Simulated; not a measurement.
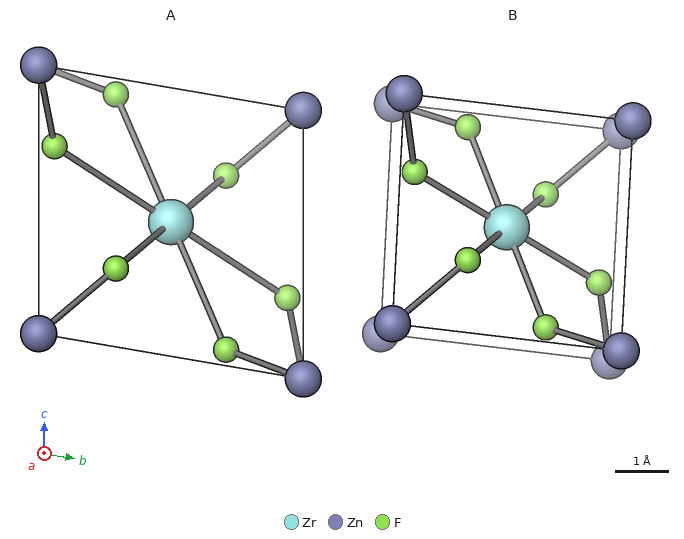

Two geometries of a crystal of ZrZnF6 (built on the LaAlH6-166 type type), drawn at one scale. One is the start of a relaxation, the other its converged end. The picture is a ball-and-stick view of the cell of the calculation, seen along the a axis.

Level of theory: DFT, PBEsol, plane waves, PAW. Set-up: plane-wave cutoff 420 eV; k-point mesh 4 × 4 × 4; occupations fermi dirac; smearing width 0.03 eV; no spin polarisation; cell and atoms relaxed; force threshold 0.01 eV/Å; at most 120 steps.

Question: Which geometry has the lower energy?

Answer: Structure B is the relaxed one. The energy falls by 786 meV per atom in 11 accepted moves (14 points after the start). Largest force component: 0.76 eV/Å at the start, 0.00012 eV/Å at the end. The pressure goes from −21.74 to −0.01 GPa. At 3 points the geometry stayed and the basis and grid were re-selected for the new cell (energy shift of 4.6 meV per atom at most each time). The largest moves relative to the cell, 0.18 Å, are those of F atoms. Zn and Zr stay in place. The volume changes by −35.9 %, with a = b = c 5.137 → 4.383 Å (−14.7 %), α 98.3° → 93.2°, β 98.3° → 93.2°, γ 98.3° → 93.2°. Some distances before and after: F–Zr 2.908 → 2.226 Å, F–Zr 2.908 → 2.680 Å, F–Zn 2.051 → 1.970 Å. Among the angles between lasting bonds that change: F–Zn–F 83.6° → 79.6°, F–Zn–F 96.4° → 100.4°. The space group stays R-3m (No. 166).

The PBEsol relaxation behind this (8 atoms in its input) took 18 s on 4 threads of Arm Neoverse V2, with a peak memory of 0.52 GiB. Command: `dft run input.yaml --threads 4 --pin off --max-ram 4608MiB --backend cpu --events-out ev --progress --plain --runs-dir out`. The host was shared with other jobs. The program was a development build.
